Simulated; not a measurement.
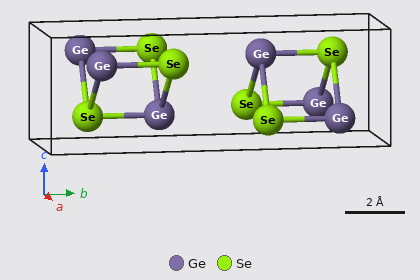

Figure 1. The structure as given in the input (ball-and-stick view of the cell 2 times as large as that of the calculation, set on its symmetry axes, seen slightly off an axis).

# Geometry relaxation of GeSe

The run: geometry relaxation of GeSe (4 atoms in the cell). Method and program: DFT PBE, scalar-relativistic, plane waves, PAW, no spin polarisation.

The structure was made by swapping elements on the sites of another compound; it need not be a known phase. It belongs to a series of runs on one base structure; here: CrB type (Cmcm, No. 63).

Output
```
Engine: dft, x86_64-unknown-linux-gnu
Pseudopotentials: kind: paw
Pseudopotential: Ge, paw, valence charge 14, recommended cutoff 420 eV (normal), Ge.paw
Pseudopotential: Se, paw, valence charge 16, recommended cutoff 420 eV (normal), Se.paw
Functional definition: PBE
  parameter kappa = 0.804
  parameter beta = 0.06672455060314922
  exchange = pbe_x(kappa = kappa, mu = beta*pi^2/3)
  correlation = pbe_c(beta = beta)
Crystal: 4 atoms, lattice volume = 97.670 Å³
Basis set: ecut = 420 eV, 1929 PW (Γ), exchange–correlation on 90×90×60 points (8 copies of the dense FFT grid, shifted against one another)
Bands: 36, of which v1, the nominal top of the filled ones, is band 30 counted from 1 (29 counted from 0)
Symmetry: 8 space group operations
Space group: Cmcm (ITA 63), of the structure as read, at distance tolerance 4.6e-5 Å
k-points: 105 of 512
Non-local potential: Ge, projectors of the file, l = 0: 2, l = 1: 2, l = 2: 3, l = 3: 1
Non-local potential: Se, projectors of the file, l = 0: 2, l = 1: 2, l = 2: 3, l = 3: 1
PAW form: soft (Blöchl's): semilocal exchange-correlation on the pseudo side does not see the compensation charge
PAW one-centre angular grid: Ge, 590 points (default); XC on 64 Gauss nodes
PAW one-centre angular grid: Se, 590 points (default); XC on 64 Gauss nodes
Initial density: superposition of atomic densities (neutral atoms: chi_scale 0, normalization atom), corrected by the library's trained network
Initial wavefunctions: pseudopotential atomic-orbital guess
Functional: x = pbe(κ = 0.804, μ = 0.2195149727645171), c = pbe(β = 0.06672455060314922)
SCF iter   1: F=—  HF=-19528.924732 eV  |F-HF|=—  |Δ(HF+E_count)|=         —  Δρ=2.34e-3  dr2=1.57e-2  ethr=1.77e-3  ⟨swp⟩=6.3  Hψ=13777  notcnv=0
preconditioner: auto → Resta (q_TF=auto, 2.515 Å⁻¹)  ε∞=4.5  [insulator: Δε(μ)=0.699 eV  Ē_g=9.023 eV  σ=0.020 eV  W_gap=1.00  n_scr=26 (ndim 8)  ℏωp=16.8 eV  f_vac=0.025  D(μ)=0.00/eV (n_scr^D=0)  ε∞_Penn≈4.5]
SCF iter   2: F=—  HF=-19528.920894 eV  |F-HF|=—  |Δ(HF+E_count)|=   3.84e-3  Δρ=9.72e-4  dr2=3.21e-3  ethr=2.61e-5  ⟨swp⟩=2.4  Hψ=6606  notcnv=0  defer=166
SCF iter   3: F=—  HF=-19528.920469 eV  |F-HF|=—  |Δ(HF+E_count)|=   4.26e-4  Δρ=3.95e-4  dr2=2.92e-4  ethr=5.36e-6  ⟨swp⟩=2.1  Hψ=7141  notcnv=0  defer=166
SCF iter   4: F=—  HF=-19528.920447 eV  |F-HF|=—  |Δ(HF+E_count)|=   2.15e-5  Δρ=2.21e-4  dr2=5.99e-5  ethr=4.87e-7  ⟨swp⟩=2.0  Hψ=6764  notcnv=0  defer=166
SCF iter   5: F=—  HF=-19528.920486 eV  |F-HF|=—  |Δ(HF+E_count)|=   3.88e-5  Δρ=5.01e-5  dr2=3.46e-6  ethr=9.98e-8  ⟨swp⟩=2.9  Hψ=6757  notcnv=0  defer=166
SCF iter   6: F=—  HF=-19528.920486 eV  |F-HF|=—  |Δ(HF+E_count)|=   3.23e-7  Δρ=2.48e-5  dr2=4.76e-7  ethr=5.77e-9  ⟨swp⟩=2.0  Hψ=6764  notcnv=0  defer=166
SCF iter   7: F=-19528.920486 eV  HF=-19528.920486 eV  |F-HF|=1.13e-8  |Δ(HF+E_count)|=   7.01e-8  Δρ=7.34e-6  dr2=6.19e-8  ethr=1.67e-10  ⟨swp⟩=7.9  Hψ=16824  notcnv=0
SCF 1 converged in 7 iterations: F = -19528.920486 eV  dr2 = 6.19e-8
  greatest PAW one-centre occupation: 1.000 electrons in one spin orbital (limit 2), on the Se atom at site 3 (counted from 0), in its partial waves of l = 2
relax step   1: F+E_penalty+E_count = -19528.92048567 eV  Δ(F+E_penalty+E_count) = +0.000e0 eV  max|allowed force component| = 7.048e-2 eV/Å  Δτ_max = 0.0000 Å  P = +0.301 GPa  Ω = 97.670 Å³  (7 SCF iters, dr2 threshold 1.00e-7 eV, accepted)
Crystal: 4 atoms, lattice volume = 98.236 Å³
Basis set: ecut = 420 eV, 1937 PW (Γ), exchange–correlation on 90×90×60 points (8 copies of the dense FFT grid, shifted against one another)
Initial density: handed on by an earlier stage of this run
Initial wavefunctions: those handed on with the density
iter 1 solved again at ethr=2.52e-6 eV; its pass at ethr=3.10e-3 eV (dr2=1.51e-3 eV) is discarded
SCF iter   1: F=—  HF=-19528.921380 eV  |F-HF|=—  |Δ(HF+E_count)|=         —  Δρ=1.01e-3  dr2=1.48e-3  ethr=2.52e-6  ⟨swp⟩=2.0  Hψ=17096  notcnv=0
preconditioner: auto → Resta (q_TF=auto, 2.513 Å⁻¹)  ε∞=4.5  [insulator: Δε(μ)=0.660 eV  Ē_g=8.972 eV  σ=0.020 eV  W_gap=1.00  n_scr=26 (ndim 8)  ℏωp=16.8 eV  f_vac=0.028  D(μ)=0.00/eV (n_scr^D=0)  ε∞_Penn≈4.5]
SCF iter   2: F=—  HF=-19528.921039 eV  |F-HF|=—  |Δ(HF+E_count)|=   3.40e-4  Δρ=4.61e-4  dr2=2.13e-4  ethr=2.47e-6  ⟨swp⟩=2.0  Hψ=4992  notcnv=0
SCF iter   3: F=—  HF=-19528.920991 eV  |F-HF|=—  |Δ(HF+E_count)|=   4.84e-5  Δρ=1.33e-4  dr2=1.71e-5  ethr=3.55e-7  ⟨swp⟩=2.4  Hψ=6045  notcnv=0
SCF iter   4: F=—  HF=-19528.920989 eV  |F-HF|=—  |Δ(HF+E_count)|=   2.43e-6  Δρ=5.32e-5  dr2=3.25e-6  ethr=2.85e-8  ⟨swp⟩=2.0  Hψ=6480  notcnv=0
SCF iter   5: F=-19528.920988 eV  HF=-19528.920988 eV  |F-HF|=9.06e-8  |Δ(HF+E_count)|=   2.44e-7  Δρ=1.19e-5  dr2=1.51e-7  ethr=6.67e-10  ⟨swp⟩=3.0  Hψ=14510  notcnv=0
SCF 2 converged in 5 iterations: F = -19528.920988 eV  dr2 = 1.51e-7
relax step   2: F+E_penalty+E_count = -19528.92098839 eV  Δ(F+E_penalty+E_count) = -5.027e-4 eV  max|allowed force component| = 1.278e-2 eV/Å  Δτ_max = 0.0146 Å  P = -0.153 GPa  Ω = 98.236 Å³  energy of the carried Pulay correction = -6.008e-5 eV  (5 SCF iters, dr2 threshold 4.00e-7 eV, accepted)
Crystal: 4 atoms, lattice volume = 97.918 Å³
iter 1 solved again at ethr=5.39e-7 eV; its pass at ethr=3.10e-3 eV (dr2=3.24e-4 eV) is discarded
SCF iter   1: F=—  HF=-19528.921421 eV  |F-HF|=—  |Δ(HF+E_count)|=         —  Δρ=4.85e-4  dr2=3.18e-4  ethr=5.39e-7  ⟨swp⟩=2.1  Hψ=16930  notcnv=0
preconditioner: auto → Resta (q_TF=auto, 2.514 Å⁻¹)  ε∞=4.5  [insulator: Δε(μ)=0.647 eV  Ē_g=8.981 eV  σ=0.020 eV  W_gap=1.00  n_scr=26 (ndim 8)  ℏωp=16.8 eV  f_vac=0.028  D(μ)=0.00/eV (n_scr^D=0)  ε∞_Penn≈4.5]
SCF iter   2: F=—  HF=-19528.921344 eV  |F-HF|=—  |Δ(HF+E_count)|=   7.63e-5  Δρ=2.20e-4  dr2=4.60e-5  ethr=5.30e-7  ⟨swp⟩=2.0  Hψ=4373  notcnv=0
SCF iter   3: F=—  HF=-19528.921335 eV  |F-HF|=—  |Δ(HF+E_count)|=   9.17e-6  Δρ=6.14e-5  dr2=3.38e-6  ethr=7.67e-8  ⟨swp⟩=3.0  Hψ=6700  notcnv=0
SCF iter   4: F=—  HF=-19528.921335 eV  |F-HF|=—  |Δ(HF+E_count)|=   4.26e-7  Δρ=2.37e-5  dr2=6.21e-7  ethr=5.63e-9  ⟨swp⟩=2.0  Hψ=6930  notcnv=0
SCF iter   5: F=-19528.921335 eV  HF=-19528.921335 eV  |F-HF|=1.09e-8  |Δ(HF+E_count)|=   1.08e-7  Δρ=5.33e-6  dr2=3.30e-8  ethr=1.86e-10  ⟨swp⟩=3.0  Hψ=14482  notcnv=0
SCF 3 converged in 5 iterations: F = -19528.921335 eV  dr2 = 3.30e-8
relax step   3: F+E_penalty+E_count = -19528.92133471 eV  Δ(F+E_penalty+E_count) = -3.463e-4 eV  max|allowed force component| = 6.158e-3 eV/Å  Δτ_max = 0.0057 Å  P = -0.003 GPa  Ω = 97.918 Å³  energy of the carried Pulay correction = -2.644e-5 eV  (5 SCF iters, dr2 threshold 1.12e-7 eV, accepted)
Initial wavefunctions: pseudopotential atomic-orbital guess (no wavefunctions were taken with the density)
iter 1 solved again at ethr=1.09e-7 eV; its pass at ethr=3.10e-3 eV (dr2=6.55e-5 eV) is discarded
SCF iter   1: F=—  HF=-19528.919855 eV  |F-HF|=—  |Δ(HF+E_count)|=         —  Δρ=3.00e-4  dr2=2.01e-6  ethr=1.09e-7  ⟨swp⟩=2.9  Hψ=24021  notcnv=0
preconditioner: auto → Resta (q_TF=auto, 2.514 Å⁻¹)  ε∞=4.5  [insulator: Δε(μ)=0.647 eV  Ē_g=8.982 eV  σ=0.020 eV  W_gap=1.00  n_scr=26 (ndim 8)  ℏωp=16.8 eV  f_vac=0.028  D(μ)=0.00/eV (n_scr^D=0)  ε∞_Penn≈4.5]
SCF iter   2: F=—  HF=-19528.920976 eV  |F-HF|=—  |Δ(HF+E_count)|=   1.12e-3  Δρ=1.52e-4  dr2=4.79e-7  ethr=3.35e-9  ⟨swp⟩=2.0  Hψ=4688  notcnv=0
SCF iter   3: F=—  HF=-19528.921360 eV  |F-HF|=—  |Δ(HF+E_count)|=   3.84e-4  Δρ=7.30e-6  dr2=1.04e-8  ethr=7.99e-10  ⟨swp⟩=2.0  Hψ=4697  notcnv=0
SCF iter   4: F=—  HF=-19528.921361 eV  |F-HF|=—  |Δ(HF+E_count)|=   7.83e-7  Δρ=1.08e-6  dr2=3.73e-10  ethr=1.73e-11  ⟨swp⟩=2.0  Hψ=6930  notcnv=0
SCF iter   5: F=—  HF=-19528.921361 eV  |F-HF|=—  |Δ(HF+E_count)|=   1.42e-8  Δρ=3.26e-7  dr2=1.32e-10  ethr=1.00e-12  ⟨swp⟩=4.0  Hψ=13651  notcnv=0
SCF iter   6: F=-19528.921361 eV  HF=-19528.921361 eV  |F-HF|=1.09e-11  |Δ(HF+E_count)|=  1.96e-10  Δρ=1.06e-7  dr2=1.15e-11  ethr=1.00e-12  ⟨swp⟩=3.0  Hψ=13313  notcnv=0
SCF 4 converged in 6 iterations: F = -19528.921361 eV  dr2 = 1.15e-11
relax step   4: F+E_penalty+E_count = -19528.92136053 eV  Δ(F+E_penalty+E_count) = -2.582e-5 eV  max|allowed force component| = 6.140e-3 eV/Å  Δτ_max = 0.0000 Å  P = -0.003 GPa  Ω = 97.918 Å³  stress off target by 4.59e-2 GPa  SCF on the basis re-selected at this cell (its energy is not comparable with the rows above)  (6 SCF iters)
```

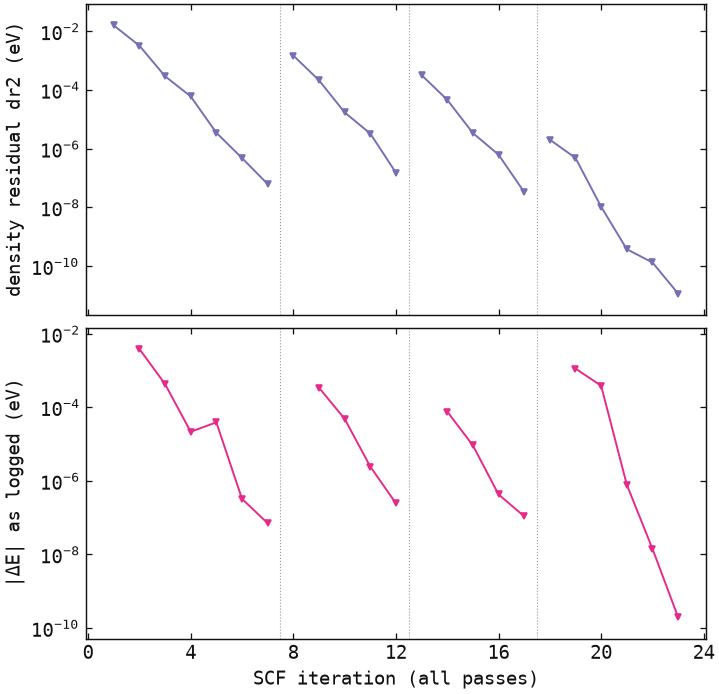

Figure 2. Convergence of the self-consistent field: density residual dr2 and size of the energy change against the SCF iteration. The dotted lines part the SCF passes of the relaxation: geometry steps, rejected trials and re-solves on a re-selected basis. The passes take 7, 5, 5 and 6 iterations.

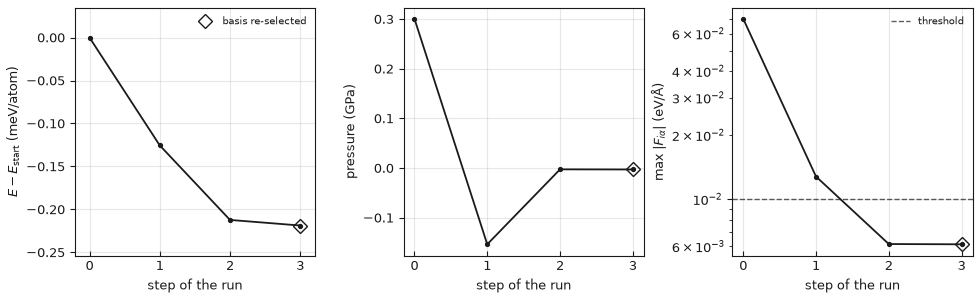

Figure 3. Progress of the relaxation, step by step (the first geometry is step 0 here and step 1 in the log). The largest moves relative to the cell, 0.010 Å, are those of Ge1 and Ge2. By element the largest moves are Ge 0.010 Å, Se 0.001 Å. The energy falls by 0.2 meV per atom in 2 geometry steps. Largest force component: 0.07 eV/Å at the start, 0.0061 eV/Å at the end. The pressure goes from 0.30 to 0.00 GPa. A last SCF at the same geometry on a re-selected plane-wave basis shifts the energy by next to nothing (0.0 meV per atom). (Atoms are counted from 1 in the order of the input.)

```
basis re-selected at this cell: Δ(F+E_penalty+E_count) = -2.582e-5 eV, ΔP = -0.000 GPa vs the last step (what re-selecting the basis moved, of the pressure what is left beyond the Pulay correction that the steps carried, after the strain that the cell walked since its last selection, with what the two solves' SCF thresholds leave and, on support functions, any second-order correction that the steps lacked; it is no measure of the basis error at this ecutwfc). This SCF's stress stands 4.59e-2 GPa from its target on what of the cell is left free (relax.cell.stress_tol is 5.00e-2 GPa) and its largest allowed force component is 6.14e-3 eV/Å (relax.f_tol is 1.00e-2 eV/Å): within both
SCF converged after 6 iterations
Free energy (F): -19528.921361 eV
Harris-Foulkes:  -19528.921361 eV  (|F-HF|=1.09e-11)
Internal energy: -19528.921361 eV  (E = F + TS)
E sigma→0 (E₀):  -19528.921361 eV
Fermi energy:    8.279778 eV
--- Per-component energies (eV) ---
  E_band       = -1085.121806
  E_kinetic    = 453.578663
  E_local      = -9791.027334  (includes V_loc(G=0)·N_el)
  E_nonlocal   = -363.994571
  E_hartree    = 4553.766876
  E_xc         = -358.256724
  E_vxc        = -323.286449  (∫ρ·V_xc dr)
  E_paw        = -7851.429712  (= ΣΔE_a)
  E_vpaw       = -167.925151  (= ΣTr[D̂ρ^β])
  E_aug_tail   = -0.000607  (compensation charges beyond the density's cutoff)
  E_ewald      = -6171.557951
  E_smearing   = -0.000000  (= −TS)
  E_closure    = -0.000000  (closes the sum)
  Σ components = -19528.921361   (vs F -19528.921361, Δ=0.00e0)
--- Forces (eV/Å), atoms counted from 1 ---
  atom   1  Ge     0.00000000    -0.00379125     0.00000000
  atom   2  Ge     0.00000000     0.00379125     0.00000000
  atom   3  Se     0.00000000     0.00614015     0.00000000
  atom   4  Se     0.00000000    -0.00614015     0.00000000
  max |Σ_I F_I| component: 0.00e0 eV/Å
--- Stress (GPa, compression-positive) ---
       -0.030487       0.000000       0.000000
        0.000000       0.045931       0.000000
        0.000000       0.000000      -0.023919
  P = ⅓ Tr σ = -0.0028 GPa (-0.028 kbar)
--- Band table (eV; the first three rows and the last of 105) ---
  k-point 0: bands = ["-39.6466", "-39.6465", "-39.6431", "-39.6425", "-39.6420", "-39.6417", "-39.6414", "-39.6412", "-39.6401", "-39.6400", "-16.8451", "-16.8443", "-16.8420", "-16.8400", "-16.8141", "-16.8080", "-16.8069", "-16.8032", "-16.8008", "-16.7995", "-6.3686", "-4.6756", "0.7289", "1.7382", "3.2543", "4.2398", "4.5596", "5.7544", "6.0914", "7.1441", "11.5075", "12.0118", "12.1019", "12.2242", "12.5754", "13.0495"]
  k-point 1: bands = ["-39.6466", "-39.6465", "-39.6430", "-39.6426", "-39.6420", "-39.6417", "-39.6414", "-39.6413", "-39.6401", "-39.6400", "-16.8445", "-16.8445", "-16.8417", "-16.8406", "-16.8134", "-16.8078", "-16.8066", "-16.8033", "-16.8009", "-16.8000", "-6.2749", "-4.6622", "0.4260", "1.5535", "3.1821", "4.5069", "4.6861", "5.8587", "6.3743", "6.9777", "11.4149", "11.5067", "11.7349", "11.9716", "12.4273", "12.7633"]
  k-point 2: bands = ["-39.6466", "-39.6465", "-39.6430", "-39.6426", "-39.6419", "-39.6418", "-39.6414", "-39.6413", "-39.6400", "-39.6400", "-16.8450", "-16.8432", "-16.8420", "-16.8410", "-16.8115", "-16.8073", "-16.8057", "-16.8038", "-16.8014", "-16.8013", "-6.0058", "-4.6692", "-0.1314", "0.9711", "3.2976", "4.9876", "5.0540", "6.1329", "6.6081", "7.0052", "10.1884", "10.1898", "11.1916", "11.2302", "11.9542", "12.9479"]
  k-point 104: bands = ["-39.6465", "-39.6465", "-39.6428", "-39.6428", "-39.6419", "-39.6419", "-39.6413", "-39.6413", "-39.6399", "-39.6399", "-16.8448", "-16.8448", "-16.8407", "-16.8407", "-16.8075", "-16.8075", "-16.8039", "-16.8039", "-16.8034", "-16.8034", "-5.1098", "-5.1098", "-0.6790", "-0.6790", "5.7505", "5.7505", "6.0980", "6.0980", "7.2385", "7.2385", "9.1788", "9.1788", "9.5335", "9.5335", "10.1144", "10.1144"]
--- Relaxed structure (3 steps of the walk, 3 accepted, 1 SCFs on fresh bases) ---
  F+E_penalty+E_count = -19528.92136053 eV   max|allowed force component| = 6.140e-3 eV/Å   (the final SCF, on the basis selected at the relaxed cell)
  cell:  # Å, volume = 97.9183 Å³
    - [2.0199948030162527, -5.953860469065986, 0.0]
    - [2.0199948030162527, 5.953860469065986, 0.0]
    - [0.0, 0.0, 4.0708476702664855]
  atoms:
    - { symbol: Ge, position: [0.8513248589473641, 0.14867514105263585, 0.7499999999999999] }
    - { symbol: Ge, position: [0.14867514105263585, 0.8513248589473641, 0.24999999999999997] }
    - { symbol: Se, position: [0.639613874798697, 0.3603861252013032, 0.7499999999999999] }
    - { symbol: Se, position: [0.3603861252013032, 0.639613874798697, 0.24999999999999997] }
```

Trajectory as extended XYZ (Å, eV, eV/Å), 4 frames, from step=1 to step=4
```
4
Lattice="2.0188 -5.9505 0.0000 2.0188 5.9505 0.0000 0.0000 0.0000 4.0652" Properties=species:S:1:pos:R:3:forces:R:3 step=1 energy=-19528.92049 pressure_GPa=0.30
Ge    2.0188   -4.1713    3.0489    0.0000  -0.0705   0.0000
Ge    2.0188    4.1713    1.0163    0.0000   0.0705   0.0000
Se    2.0188   -1.6608    3.0489    0.0000   0.0555   0.0000
Se    2.0188    1.6608    1.0163    0.0000  -0.0555   0.0000
4
Lattice="2.0224 -5.9577 0.0000 2.0224 5.9577 0.0000 0.0000 0.0000 4.0766" Properties=species:S:1:pos:R:3:forces:R:3 step=2 energy=-19528.92099 pressure_GPa=-0.15
Ge    2.0224   -4.1909    3.0575    0.0000   0.0128   0.0000
Ge    2.0224    4.1909    1.0192    0.0000  -0.0128   0.0000
Se    2.0224   -1.6693    3.0575    0.0000   0.0086   0.0000
Se    2.0224    1.6693    1.0192    0.0000  -0.0086   0.0000
4
Lattice="2.0200 -5.9539 0.0000 2.0200 5.9539 0.0000 0.0000 0.0000 4.0708" Properties=species:S:1:pos:R:3:forces:R:3 step=3 energy=-19528.92133 pressure_GPa=-0.00
Ge    2.0200   -4.1835    3.0531    0.0000  -0.0038   0.0000
Ge    2.0200    4.1835    1.0177    0.0000   0.0038   0.0000
Se    2.0200   -1.6625    3.0531    0.0000   0.0062   0.0000
Se    2.0200    1.6625    1.0177    0.0000  -0.0062   0.0000
4
Lattice="2.0200 -5.9539 0.0000 2.0200 5.9539 0.0000 0.0000 0.0000 4.0708" Properties=species:S:1:pos:R:3:forces:R:3 step=4 energy=-19528.92136 pressure_GPa=-0.00
Ge    2.0200   -4.1835    3.0531    0.0000  -0.0038   0.0000
Ge    2.0200    4.1835    1.0177    0.0000   0.0038   0.0000
Se    2.0200   -1.6625    3.0531    0.0000   0.0061   0.0000
Se    2.0200    1.6625    1.0177    0.0000  -0.0061   0.0000
```

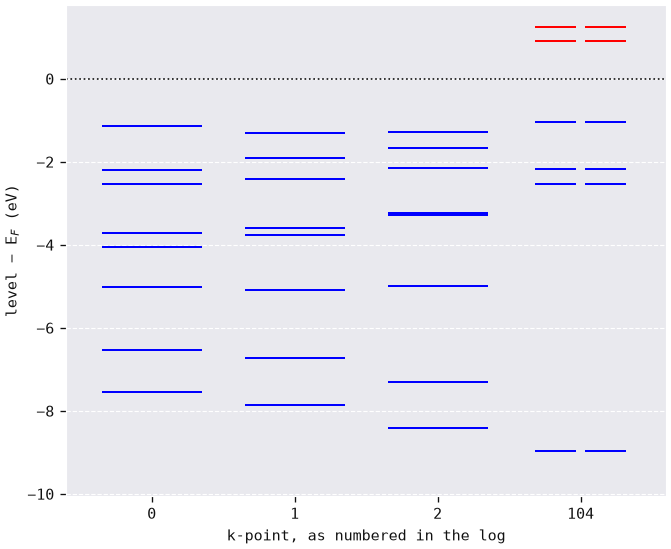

Figure 4. Kohn–Sham levels near the Fermi level (dotted) at the few k-points that the log prints; levels within 0.02 eV of each other stand side by side. Among these points the highest filled and lowest empty levels are 1.94 eV apart; the gap on the full mesh, 0.65 eV, has an edge at a point that isn't printed.

The run was set up as follows.

Input
```yaml
crystal:
  lattice:
    - [2.0188220701, -5.9505016254, 0.0]
    - [2.0188220701, 5.9505016254, 0.0]
    - [0.0, 0.0, 4.0651656392]
  atoms:
    - { symbol: Ge, position: [0.8505029703, 0.1494970297, 0.75] }
    - { symbol: Ge, position: [0.1494970297, 0.8505029703, 0.25] }
    - { symbol: Se, position: [0.639553789, 0.360446211, 0.75] }
    - { symbol: Se, position: [0.360446211, 0.639553789, 0.25] }
basis:
  ecutwfc: 420
kpoints:
  mp_grid: { grid: [8, 8, 8] }
hamiltonian:
  xc: pbe
scf:
  occupations: { method: gaussian, width: 0.02 }
output:
  forces: true
  stress: true
  eigenvalues: true
relax:
  adjacent_minimum: "off"
  f_tol: 0.01
  max_steps: 80
  cell: { stress_tol: 0.05 }
```

Launched with:
```bash
dft run input.yaml --threads 1 --pin off --max-ram 2560MiB --backend cpu --events-out ev --progress --plain --runs-dir out
```

Results in brief

- outcome: converged
- space group (tolerance 0.01 Å): Cmcm (63)
- electrons treated: 60
- free energy: −19528.9214 eV
- Fermi energy: 8.280 eV
- gap on the k-point mesh: 0.65 eV
- pressure: 0.00 GPa
- final volume: 97.92 Å³
- largest force (length of the vector) at the end: 0.006 eV/Å
- final cell: a = 6.287 Å, b = 6.287 Å, c = 4.071 Å, α = 90.00°, β = 90.00°, γ = 142.52°
- hardware: 1 thread of Intel Xeon @ 2.50GHz (Skylake/Cascade Lake), 192 GiB of memory available, shared host
- wall time: 1.8 min
- peak memory: 0.64 GiB
